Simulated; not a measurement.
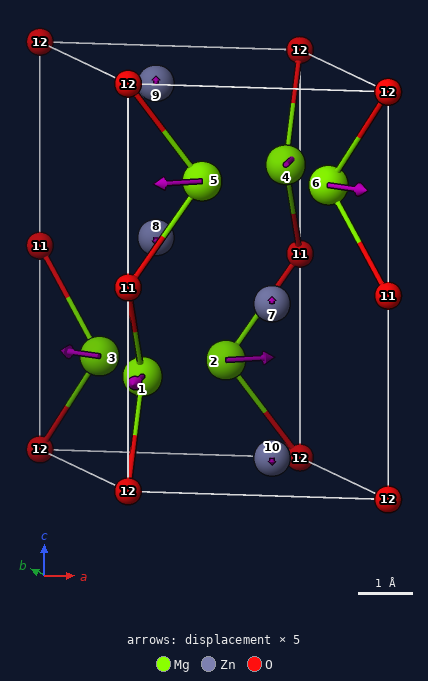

This is a relaxation of crystalline Mg₃Zn₂O (a generated structure, set up in P6_3/mmc) (coarse preliminary run). The starting structure is drawn; purple arrows show the displacements (the part carried along by the change of the cell is left out), 5 times their true length.

A ball-and-stick model of the cell of the calculation, seen slightly off an axis.

Computed with an electronic-structure code, DFT PBE, scalar-relativistic, plane waves, PAW. Set-up: plane-wave cutoff 420 eV; k-point mesh 6 × 6 × 2; occupations gaussian; smearing width 0.1 eV; no spin polarisation; cell and atoms relaxed; force threshold 0.04 eV/Å; at most 70 steps.

**Atoms of which element are displaced furthest, and by how much?**

Magnesium: up to 0.20 Å, against 0.03 Å for zinc.

**What happened in the run?**

Over 10 accepted moves (12 points after the start) the energy falls by 782 meV per atom. Largest force component: 1.7 eV/Å at the start, 0.019 eV/Å at the end. Pressure: 16.16 GPa at the start and −0.04 GPa at the end. At 2 points the geometry stayed and the basis and grid were re-selected for the new cell (energy shift of 56.4 meV per atom at most each time). The largest moves relative to the cell, 0.20 Å, are those of Mg1, Mg2, Mg3, Mg4, Mg5 and Mg6. Mg1 goes along [−1 −2 0]. Largest moves by element: Mg 0.20 Å, Zn 0.03 Å. O stays in place. The volume changes by +21.8 %, with a = b 4.947 → 6.239 Å (+26.1 %), c 7.733 → 5.922 Å (−23.4 %). Among the contacts that change: Mg1–Mg2 2.405 → 3.377 Å, Zn7–Zn10 2.926 → 2.302 Å, Mg1–Mg2 (another image) 2.542 → 2.862 Å, Mg1–O11 2.427 → 2.219 Å. Among the angles between lasting bonds that change: O11–Mg1–O12 105.6° → 83.7°, Mg1–O11–Mg5 116.8° → 99.7°, Mg1–O11–Mg2 63.2° → 80.3°. The space group stays P6_3/mmc (No. 194). Cost: 5.6 min on 1 thread of Intel(R) Xeon(R) Processor @ 2.50GHz (Skylake/Cascade Lake) (shared host), peak memory 0.56 GiB.

Limits of the set-up: the k-point mesh may be coarse for a cell with partly filled bands; without a dispersion correction the spacing of layers or molecules that only dispersion holds together is unreliable.
